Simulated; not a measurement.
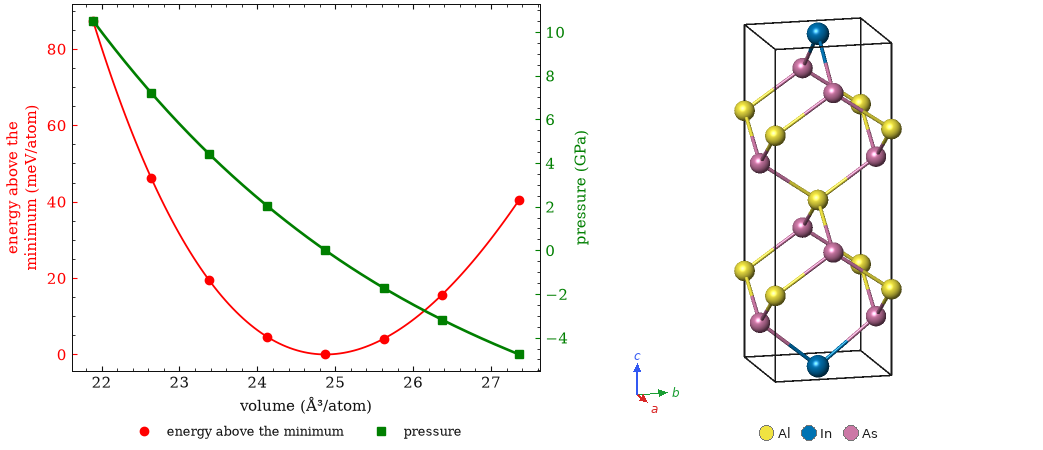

Caption: Energy above the minimum and pressure against volume for Al₃InAs₄, space group P-4m2 (No. 115) (cell built by us, not taken from a database). The conventional cell is drawn beside the plot.

A third-order Birch–Murnaghan fit gives V0 = 24.87 Å³/atom, B0 = 62 GPa and B′ = 4.4. The energy above the minimum is 87.4 meV/atom at volume 21.889 Å³/atom and 40.4 meV/atom at 27.361 Å³/atom; the lowest computed point is at volume 24.873 Å³/atom (0.0 meV/atom). The pressure falls from 10.52 GPa at volume 21.889 Å³/atom to −4.77 GPa at 27.361 Å³/atom, and changes sign near 24.87 Å³/atom.

Computed with an electronic-structure code: third-order Birch-Murnaghan fit to density functional energies at scaled volumes of the given relaxed cell, shape and atoms relaxed at each volume (as far as symmetry leaves them free); energies count from the fitted minimum; plane waves with PAW datasets, Γ-centred k mesh. Level: PBE, no spin polarisation.

- wave cutoff: 420 eV
- k mesh: 8×8×4
- occupations: Gaussian
- smearing width: 0.02 eV

Cell as given: a = 4.125 Å, b = 4.125 Å, c = 11.693 Å, α = 90.00°, β = 90.00°, γ = 90.00°; 8 atoms.

Caveats: a crossing between the sampled k points may be missed.

Wall time of the runs with 8 atoms in the input, where recorded: PBE cell relaxation, 17 s; PBE fixed-volume relaxation (7 runs), 16 to 30 s each. They ran on 4 threads of Intel Xeon Platinum 8375C (Ice Lake). This isn't a like-for-like benchmark. The hosts were shared, and the program was a development build.
